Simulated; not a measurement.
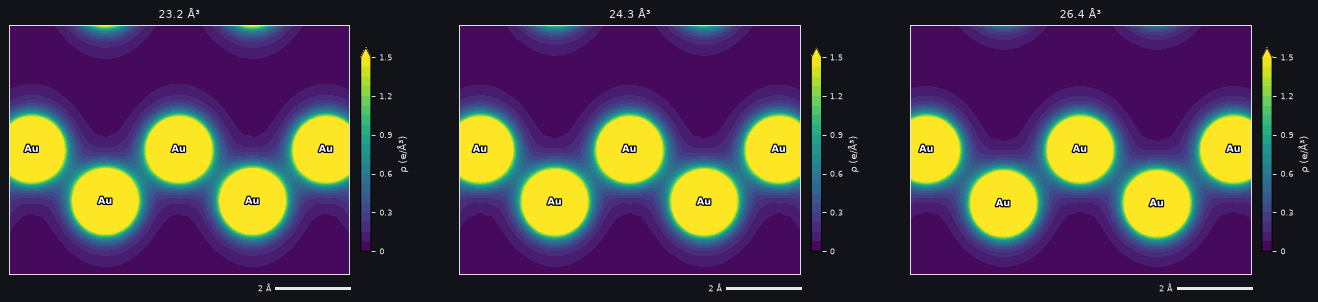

Au. The valence charge density (pseudo) of cells scaled evenly to different volumes (given per atom above each panel), on the (11̄0) plane of each (indices in the axes of the cell below), at one length scale and on one colour scale.

A generated structure, not necessarily the stable one.

These are results of an electronic-structure code, DFT, LDA (PW92), plane waves (420 eV) with PAW, scalar-relativistic, not measurements.

In a PAW calculation such maps are meaningful between the atoms, not at the nuclei.

The largest cell:

```cif
data_structure
_symmetry_space_group_name_H-M 'P 1'
_symmetry_Int_Tables_number 1
_cell_length_a 4.3188
_cell_length_b 4.3188
_cell_length_c 4.3188
_cell_angle_alpha 60.000
_cell_angle_beta 60.000
_cell_angle_gamma 60.000
_cell_volume 56.96
loop_
_atom_site_label
_atom_site_type_symbol
_atom_site_fract_x
_atom_site_fract_y
_atom_site_fract_z
_atom_site_occupancy
Au1 Au 0.12500 0.12500 0.12500 1
Au2 Au 0.87500 0.87500 0.87500 1
```

| volume (Å³/atom) | Au–Au contact in the plane (Å) | ρ at its midpoint (e/Å³) | pressure (GPa) | 
| --- | --- | --- | --- |
| 23.21 | 2.470 | 0.639 | 14.6 | 
| 24.26 | 2.507 | 0.589 | 8.4 | 
| 25.32 | 2.543 | ? | ? | 
| 26.37 | 2.578 | 0.513 | 0.0 | 
| 28.48 | 2.645 | 0.447 | −5.0 | 

What values belong in the row with question marks?

Over the known rows ln ρ falls by 2.03 per Å of Au–Au distance (a least-squares line), which gives 0.550 e/Å³ at 2.543 Å; the calculation gives 0.549 e/Å³. For the pressure, a straight line in volume between the neighbouring rows gives 4.2 GPa; the calculation gives 3.6, lower because pressure rises ever faster on compression.

Cost: 5 timed runs behind this (inputs of 2 atoms) took 1.4 to 1.9 s of wall time each (median 1.5 s), on 2 threads of Arm Neoverse V2. The hosts were shared, so the times are rough. The program was a development build.
